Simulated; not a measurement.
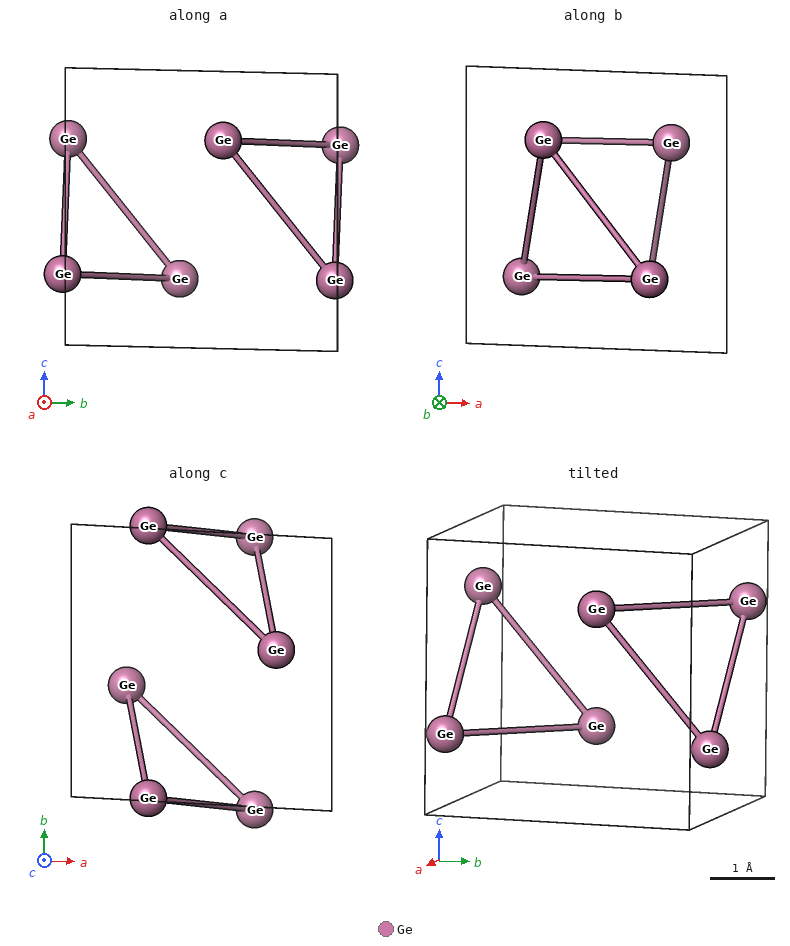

The figure gives a ball-and-stick picture of the atoms, viewed along the a axis, along the b axis, along the c axis and slightly off an axis. The parallelepiped is the conventional unit cell.

Lattice parameters: a = 4.1144 Å, b = 4.3002 Å, c = 4.3740 Å, α = 91.246°, β = 92.082°, γ = 93.095°.

### Record the structure as a CIF with its space group and independent sites, with free fractional coordinates to two decimals.

```cif
data_structure
_symmetry_space_group_name_H-M 'P -1'
_symmetry_Int_Tables_number 2
_cell_length_a 4.1144
_cell_length_b 4.3002
_cell_length_c 4.3740
_cell_angle_alpha 91.246
_cell_angle_beta 92.082
_cell_angle_gamma 93.095
_cell_volume 77.20
loop_
_atom_site_label
_atom_site_type_symbol
_atom_site_symmetry_multiplicity
_atom_site_Wyckoff_symbol
_atom_site_fract_x
_atom_site_fract_y
_atom_site_fract_z
_atom_site_occupancy
Ge1 Ge 2 i 0.30 0.01 0.74 1
Ge2 Ge 2 i 0.21 0.42 0.25 1
```

Its origin is a generated cell, made by putting these elements into a known structure type (the compound may or may not exist in this form), with the atoms shaken. The atoms were relaxed in a fixed cell with DFT, PAW plane waves, PBEsol, spin-orbit.

Time and hardware: the run behind this (4 atoms in its input) needed 5.2 min (wall time) on 2 threads (processor not recorded). Command: `dft run input.yaml --threads 2 --pin off --max-ram 3584MiB --backend cpu --events-out ev --progress --plain --runs-dir out`. The program was a development build.
